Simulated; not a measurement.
# What a change does: single-point calculation on CuF₂

System: CuF₂ (P4₂/mnm, 6 atoms in the cell).
Method of run 1: DFT with r2SCAN, PAW plane waves, spin-polarised.

The structure is a generated one, with these elements put on the sites of a known structure type; it need not be a known phase. Text and figures count atoms from 1; the logs count them from 0 in places.

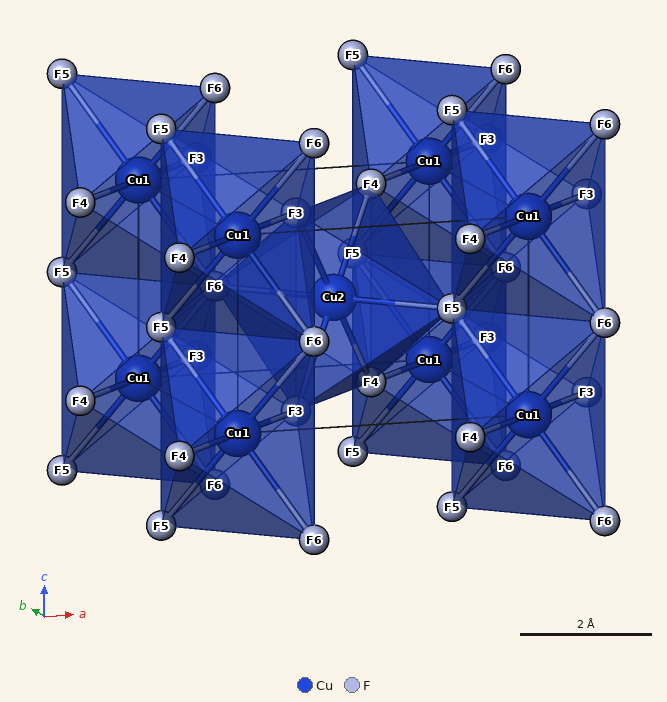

The input geometry (polyhedral view of the cell of the calculation, seen slightly off an axis; polyhedra are completed across the faces of the cell; atoms are numbered from 1 in the order of the input).

Input file, run 1:
```yaml
crystal:
  lattice:
    - [4.72502976, 0.0, 0.0]
    - [0.0, 4.72502976, 0.0]
    - [0.0, 0.0, 3.10600623]
  atoms:
    - { symbol: Cu, position: [0.0, 0.0, 0.0], spin: 0.8 }
    - { symbol: Cu, position: [0.5, 0.5, 0.5], spin: 0.8 }
    - { symbol: F, position: [0.304, 0.304, 0.0] }
    - { symbol: F, position: [0.696, 0.696, 0.0] }
    - { symbol: F, position: [0.804, 0.196, 0.5] }
    - { symbol: F, position: [0.196, 0.804, 0.5] }
kpoints:
  mp_grid: { grid: [4, 4, 6], shift: [0, 0, 0] }
magnetization:
  spin_polarized: true
scf:
  occupations: { method: fermi_dirac }
hamiltonian:
  pseudopotentials: { kind: paw }
  xc: r2scan
basis:
  ecutwfc: 500
output:
  forces: true
  stress: true
  eigenvalues: true
```

Launched with:
```bash
dft run input.yaml --threads 1 --pin off --max-ram 2560MiB --backend cpu --events-out ev --progress --plain --runs-dir out
```

Hardware: 1 thread of an Arm (aarch64) CPU, shared host.

Output, shortened to warnings, some set-up lines, iterations and results (run 1):
```
Basis set: ecut = 500 eV, 1771 PW (Γ), exchange–correlation on 144×144×96 points (64 copies of the dense FFT grid, shifted against one another)
Symmetry: 16 space group operations
k-points: 24 of 96
Initial density: superposition of atomic densities (chi_scale 0.1, normalization cell, long waves kept (reshape's long-wave potential 0.02 eV rms))
[...]
SCF iter   1: F=—  HF=-16507.235865 eV  |F-HF|=—  |Δ(HF+E_count)|=         —  Δρ=1.94e-1 (↑8.53e-2 ↓1.94e-1)  dr2=3.84e1  dr2_τ=6.80e-2  dr2_m=2.33e0  M=0.609 μB ∫|m|=0.627 …
SCF iter   2: F=—  HF=-16499.687831 eV  |F-HF|=—  |Δ(HF+E_count)|=    7.55e0  Δρ=4.38e-2 (↑2.14e-2 ↓4.38e-2)  dr2=2.18e0  dr2_τ=8.34e-2  dr2_m=1.53e-1  M=1.283 μB ∫|m|=1.294 …
SCF iter   3: F=—  HF=-16499.529340 eV  |F-HF|=—  |Δ(HF+E_count)|=   1.58e-1  Δρ=2.18e-2 (↑2.09e-2 ↓2.18e-2)  dr2=5.25e-1  dr2_τ=1.04e-2  dr2_m=1.14e-1  M=1.643 μB ∫|m|=1.662 …
SCF iter   4: F=—  HF=-16499.761492 eV  |F-HF|=—  |Δ(HF+E_count)|=   2.32e-1  Δρ=1.82e-2 (↑1.63e-2 ↓1.82e-2)  dr2=2.09e-1  dr2_τ=3.13e-3  dr2_m=9.56e-2  M=1.938 μB ∫|m|=1.986 …
SCF iter   5: F=—  HF=-16500.106002 eV  |F-HF|=—  |Δ(HF+E_count)|=   3.45e-1  Δρ=1.41e-2 (↑1.41e-2 ↓7.57e-3)  dr2=5.76e-2  dr2_τ=1.24e-3  dr2_m=4.59e-2  M=2.000 μB ∫|m|=2.099 …
[... 9 lines ...]
SCF iter  15: F=—  HF=-16500.554449 eV  |F-HF|=—  |Δ(HF+E_count)|=   6.34e-6  Δρ=3.58e-5 (↑3.58e-5 ↓3.58e-5)  dr2=1.07e-6  dr2_τ=3.35e-8  dr2_m=7.32e-9  M=2.000 μB ∫|m|=2.106 …
SCF iter  16: F=—  HF=-16500.554457 eV  |F-HF|=—  |Δ(HF+E_count)|=   7.88e-6  Δρ=2.23e-5 (↑1.57e-5 ↓2.23e-5)  dr2=4.07e-7  dr2_τ=6.28e-9  dr2_m=1.78e-8  M=2.000 μB ∫|m|=2.106 …
SCF iter  17: F=—  HF=-16500.554459 eV  |F-HF|=—  |Δ(HF+E_count)|=   1.56e-6  Δρ=9.10e-6 (↑8.30e-6 ↓9.10e-6)  dr2=7.14e-8  dr2_τ=1.56e-9  dr2_m=9.61e-10  M=2.000 μB …
SCF iter  18: F=-16500.554459 eV  HF=-16500.554459 eV  |F-HF|=2.32e-8  |Δ(HF+E_count)|=   1.20e-7  Δρ=4.94e-6 (↑4.59e-6 ↓4.94e-6)  dr2=2.53e-8  dr2_τ=3.94e-10  dr2_m=3.74e-10 …
SCF 1 converged in 18 iterations: F = -16500.554459 eV  dr2 = 2.53e-8
this state was not tested for a lower state beside it, because the mixer in use, unlike msr1, does not test its closes by its own steps (another_mixer; see scf.mixing.algorithm and scf.lower_state_search)
SCF converged after 18 iterations
Magnetization: 2.0000 μB (34.0000 up, 32.0000 down)
Absolute magnetization: 2.1010 μB (∫|ρ↑−ρ↓|, with the PAW one-centre terms)
Spin contamination: 0.0032 ħ² per cell (⟨S²⟩ above its minimum at these occupations)
Per-site moments (μB) at R_I (Å): [(0.7736557390322656, 0.8379480266187447), (0.7736557390322643, 0.8379480266187449), (0.11900166297619211, 0.8379480266187447), (0.1190016629761921, 0.8379480266187449), (0.11900166297619187, 0.8379480266187449), (0.11900166297619204, 0.8379480266187449)]
Free energy (F): -16500.554459 eV
Harris-Foulkes:  -16500.554459 eV  (|F-HF|=2.32e-8)
Internal energy: -16500.462595 eV  (E = F + TS)
E sigma→0 (E₀):  -16500.508527 eV
Entropy (-TS):   -0.091864 eV (-15.311 meV/atom)
Fermi energy:    6.277268 eV
--- Per-component energies (eV) ---
  E_band       = -1277.850042
  E_kinetic    = 1416.422216
  E_local      = -12713.590511  (includes V_loc(G=0)·N_el)
  E_nonlocal   = 1087.959453
  E_hartree    = 5419.686127
  E_xc         = -478.362981
  E_vxc        = -702.854760  (∫ρ·V_xc dr)
  E_paw        = -4166.823826  (= ΣΔE_a)
  E_vpaw       = -1255.064415  (= ΣTr[D̂ρ^β])
  E_aug_tail   = 0.003924  (compensation charges beyond the density's cutoff)
  E_vtau       = 49.907120  (kinetic-family band-sum trace: ∫τ·v_τ [+ j·A + Jᵃ·Aᵃ] dr)
  E_ewald      = -7065.029213
  E_core_change = -0.727782  (= ΣΔE_core)
  E_smearing   = -0.091864  (= −TS)
  E_closure    = 0.000000  (closes the sum)
  Σ components = -16500.554459   (vs F -16500.554459, Δ=0.00e0)
--- Forces (eV/Å), atoms counted from 1 ---
  atom   1  Cu     0.00000000     0.00000000     0.00000000
  atom   2  Cu    -0.00000000     0.00000000     0.00000000
  atom   3  F      0.06871564     0.06871564     0.00000000
  atom   4  F     -0.06871564    -0.06871564     0.00000000
  atom   5  F      0.06871564    -0.06871564     0.00000000
  atom   6  F     -0.06871564     0.06871564     0.00000000
  max |Σ_I F_I| component: 2.78e-17 eV/Å
--- Stress (GPa, compression-positive) ---
       -3.331896       0.000000       0.000000
        0.000000      -3.331896       0.000000
        0.000000       0.000000      -4.278921
  P = ⅓ Tr σ = -3.6476 GPa (-36.476 kbar)
```

For run 2 the input was changed thus:
```diff
+  algorithm: density_mixing
-  xc: r2scan
+  xc: pbesol
```

How does run 2 compare with run 1?

The total energies belong to different methods, so their difference says nothing on which is more stable or more accurate. The pressure goes from −3.65 to −3.44 GPa. The largest force goes from 0.097 to 0.069 eV/Å. The functional changes from r2SCAN to PBEsol. The SCF takes 14 iterations against 18.

Output, shortened to warnings, some set-up lines, iterations and results (run 2):
```
Basis set: ecut = 500 eV, 1771 PW (Γ), exchange–correlation on 72×72×48 points (8 copies of the dense FFT grid, shifted against one another)
Symmetry: 16 space group operations
k-points: 24 of 96
Initial density: superposition of atomic densities (chi_scale 0.1, normalization cell, long waves kept (reshape's long-wave potential 0.02 eV rms))
[...]
SCF iter   1: F=—  HF=-16385.278424 eV  |F-HF|=—  |Δ(HF+E_count)|=         —  Δρ=1.97e-1 (↑9.44e-2 ↓1.97e-1)  dr2=4.24e1  dr2_m=2.48e0  M=0.461 μB ∫|m|=0.475 μB  β_m=0.30  …
SCF iter   2: F=—  HF=-16377.030094 eV  |F-HF|=—  |Δ(HF+E_count)|=    8.25e0  Δρ=4.61e-2 (↑2.58e-2 ↓4.61e-2)  dr2=2.03e0  dr2_m=2.95e-1  M=0.975 μB ∫|m|=0.984 μB  β_m=0.30  …
SCF iter   3: F=—  HF=-16376.475538 eV  |F-HF|=—  |Δ(HF+E_count)|=   5.55e-1  Δρ=2.34e-2 (↑1.63e-2 ↓2.34e-2)  dr2=6.14e-1  dr2_m=6.65e-2  M=1.127 μB ∫|m|=1.138 μB  β_m=0.30  …
SCF iter   4: F=—  HF=-16376.605081 eV  |F-HF|=—  |Δ(HF+E_count)|=   1.30e-1  Δρ=1.58e-2 (↑1.27e-2 ↓1.58e-2)  dr2=1.45e-1  dr2_m=4.90e-2  M=1.364 μB ∫|m|=1.382 μB  β_m=0.35  …
SCF iter   5: F=—  HF=-16376.803968 eV  |F-HF|=—  |Δ(HF+E_count)|=   1.99e-1  Δρ=1.70e-2 (↑1.22e-2 ↓1.70e-2)  dr2=9.51e-2  dr2_m=8.46e-2  M=1.616 μB ∫|m|=1.640 μB  β_m=0.32  …
[... 5 lines ...]
SCF iter  11: F=—  HF=-16377.001322 eV  |F-HF|=—  |Δ(HF+E_count)|=   2.92e-5  Δρ=1.52e-4 (↑9.48e-5 ↓1.52e-4)  dr2=1.42e-5  dr2_m=7.54e-6  M=1.981 μB ∫|m|=2.048 μB  β_m=0.98  …
SCF iter  12: F=—  HF=-16377.001335 eV  |F-HF|=—  |Δ(HF+E_count)|=   1.26e-5  Δρ=1.88e-4 (↑1.88e-4 ↓7.59e-5)  dr2=1.60e-5  dr2_m=7.22e-6  M=1.981 μB ∫|m|=2.048 μB  β_m=0.72  …
SCF iter  13: F=—  HF=-16377.001331 eV  |F-HF|=—  |Δ(HF+E_count)|=   3.80e-6  Δρ=2.61e-5 (↑2.45e-5 ↓2.61e-5)  dr2=1.76e-7  dr2_m=3.62e-7  M=1.981 μB ∫|m|=2.049 μB  β_m=0.79  …
SCF iter  14: F=-16377.001331 eV  HF=-16377.001331 eV  |F-HF|=6.15e-8  |Δ(HF+E_count)|=   2.27e-7  Δρ=5.86e-6 (↑3.99e-6 ↓5.86e-6)  dr2=5.27e-8  dr2_m=3.89e-9  M=1.981 μB …
SCF 1 converged in 14 iterations: F = -16377.001331 eV  dr2 = 5.27e-8
SCF converged after 14 iterations
Magnetization: 1.9810 μB (33.9905 up, 32.0095 down)
Absolute magnetization: 2.0446 μB (∫|ρ↑−ρ↓|, with the PAW one-centre terms)
Spin contamination: 0.0018 ħ² per cell (⟨S²⟩ above its minimum at these occupations)
Per-site moments (μB) at R_I (Å): [(0.7268583016469148, 0.8379480266187447), (0.7268583016469149, 0.8379480266187449), (0.13232232375855074, 0.8379480266187447), (0.13232232375855077, 0.8379480266187449), (0.13232232375855058, 0.8379480266187449), (0.13232232375855052, 0.8379480266187449)]
Free energy (F): -16377.001331 eV
Harris-Foulkes:  -16377.001331 eV  (|F-HF|=6.15e-8)
Internal energy: -16376.907922 eV  (E = F + TS)
E sigma→0 (E₀):  -16376.954626 eV
Entropy (-TS):   -0.093410 eV (-15.568 meV/atom)
Fermi energy:    6.124422 eV
--- Per-component energies (eV) ---
  E_band       = -1194.093009
  E_kinetic    = 1407.890405
  E_local      = -12689.783200  (includes V_loc(G=0)·N_el)
  E_nonlocal   = 1088.545221
  E_hartree    = 5394.438599
  E_xc         = -484.713662
  E_vxc        = -626.074214  (∫ρ·V_xc dr)
  E_paw        = -4028.842047  (= ΣΔE_a)
  E_vpaw       = -1163.561832  (= ΣTr[D̂ρ^β])
  E_aug_tail   = 0.003801  (compensation charges beyond the density's cutoff)
  E_ewald      = -7065.029213
  E_core_change = 0.582175  (= ΣΔE_core)
  E_smearing   = -0.093410  (= −TS)
  E_closure    = 0.000000  (closes the sum)
  Σ components = -16377.001331   (vs F -16377.001331, Δ=0.00e0)
--- Forces (eV/Å), atoms counted from 1 ---
  atom   1  Cu     0.00000000    -0.00000000     0.00000000
  atom   2  Cu     0.00000000     0.00000000     0.00000000
  atom   3  F      0.04900378     0.04900378     0.00000000
  atom   4  F     -0.04900378    -0.04900378     0.00000000
  atom   5  F      0.04900378    -0.04900378     0.00000000
  atom   6  F     -0.04900378     0.04900378     0.00000000
  max |Σ_I F_I| component: 1.39e-17 eV/Å
--- Stress (GPa, compression-positive) ---
       -3.376236       0.000000       0.000000
        0.000000      -3.376236       0.000000
        0.000000       0.000000      -3.556067
  P = ⅓ Tr σ = -3.4362 GPa (-34.362 kbar)
```

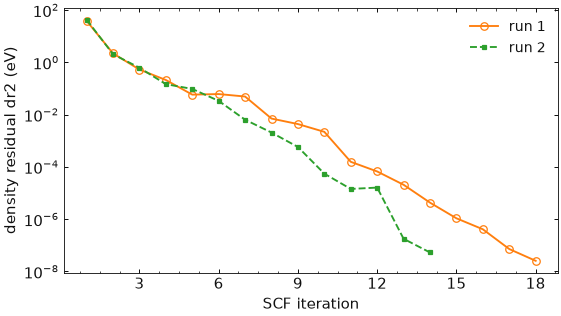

Convergence of the two runs: density residual dr2 against the SCF iteration. Run 1 takes 18 iterations in all, and run 2 takes 14.

The two runs side by side:

```csv
quantity,run 1,run 2
outcome,converged,converged
free energy per atom (eV),−2750.0924,−2729.5002
"energy per atom, smearing taken to zero (eV)",−2750.0848,−2729.4924
net moment of the cell (μB),2.00,1.98
absolute moment of the cell (μB),2.10,2.04
pressure (GPa),−3.65,−3.44
largest force (eV/Å),0.097,0.069
SCF iterations,18,14
irreducible k-points,24,24
plane waves at Γ,1771,1771
wall time (shared host),31 s,12 s
```

For run 1: Warnings: the state was not tested for a lower one.
